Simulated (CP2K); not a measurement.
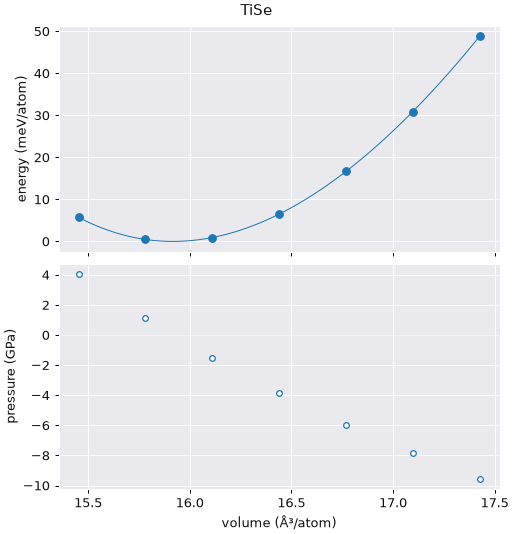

How it was computed, with CP2K 2026.2: DFT in Gaussian orbitals with a plane-wave density, no spin polarisation; energies at scaled volumes of the given cell, shape and fractions fixed, counted from the fit's minimum, third-order Birch-Murnaghan fit. Level: PBEsol.

k mesh 8×8×8; occupations Fermi–Dirac; smearing width 0.05 eV; potentials GTH PBE with UZH TZVP basis; density cutoff 6123 eV; program settings ngrids 5, basis sets Ti TZVP-MOLOPT-PBE-GTH-q12, basis sets Se TZVP-MOLOPT-PBE-GTH-q6, cutoff ry 450 Ry, rel cutoff ry 60 Ry.

Structure:
```xyz
2
Lattice="3.2036 0.0000 0.0000 0.0000 3.2036 0.0000 0.0000 0.0000 3.2036" Properties=species:S:1:pos:R:3 pbc="T T T"
Ti    0.0000    0.0000    0.0000
Se    1.6018    1.6018    1.6018
```

Energy and pressure against volume for TiSe, space group Pm-3m (No. 221) (cell built by us, not taken from a database).

A third-order Birch–Murnaghan fit gives V0 = 15.92 Å³/atom, B0 = 129 GPa and B′ = 4.4. The energy is 5.73 meV/atom at volume 15.45 Å³/atom and 48.77 meV/atom at 17.43 Å³/atom; the lowest computed point is at volume 15.78 Å³/atom (0.47 meV/atom), in a single well. The pressure falls from 4.07 GPa at volume 15.45 Å³/atom to −9.55 GPa at 17.43 Å³/atom, and changes sign near 15.92 Å³/atom.

Cost: the PBEsol equation of state behind this (2 atoms in its input) needed 3.1 min (wall time) on one thread of Arm Neoverse V2. The host was shared with other jobs.
